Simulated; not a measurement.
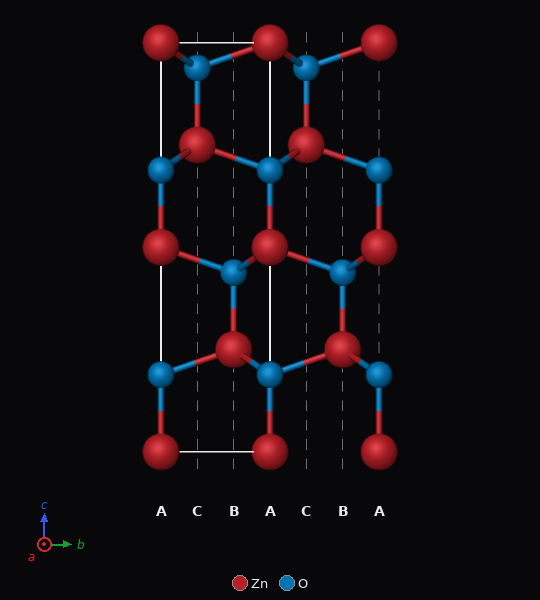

The picture looks along a close-packed row of the hexagonal mesh; c points upwards. The dashed lines mark the three columns A (0, 0), B (1/3, 2/3) and C (2/3, 1/3). The sequence starts with the first layer at or above the cell's origin.

ZnO (space group P6_3mc, No. 186): the geometry relaxed with DFT, PBE, plane waves, PAW; the starting structure was generated, so it need not be a known form of this composition.

Q: List the layers of one repeat.

A: Zn(A) – O(A) – Zn(B) – O(B) – Zn(A) – O(A) – Zn(C) – O(C) (eight layers in 10.63 Å).

Q: How are the O layers alone stacked?

A: O layers alone: ABAC, a mixed type, (ch) in Jagodzinski's notation.

Q: Which positions between or in the O layers do the other atoms fill?

A: Zn: four tetrahedral sites, counted in one hexagonal cell.

Q: What short polytype symbol fits?

A: Polytype symbol 4H, the symbol of a tetrahedral polytype (number of double layers in the repeat and lattice).

Heights of the layers:

| layer | atoms (column) | height (Å) | to next (Å) |
| --- | --- | --- | --- |
| 1 | Zn(A) | 0.00 | 2.00 |
| 2 | O(A) | 2.00 | 0.65 |
| 3 | Zn(B) | 2.65 | 2.00 |
| 4 | O(B) | 4.65 | 0.65 |
| 5 | Zn(A) | 5.31 | 2.01 |
| 6 | O(A) | 7.31 | 0.65 |
| 7 | Zn(C) | 7.97 | 2.00 |
| 8 | O(C) | 9.97 | 0.66 |

The PBE relaxation behind this (8 atoms in its input) needed 62 s on 4 threads of Intel Xeon Platinum 8488C (Sapphire Rapids), with a peak memory of 0.58 GiB. Command: `dft run input.yaml --threads 4 --pin off --max-ram 7372MiB --backend cpu --events-out ev --progress --plain --runs-dir out`. The host was shared, and the program was a development build.
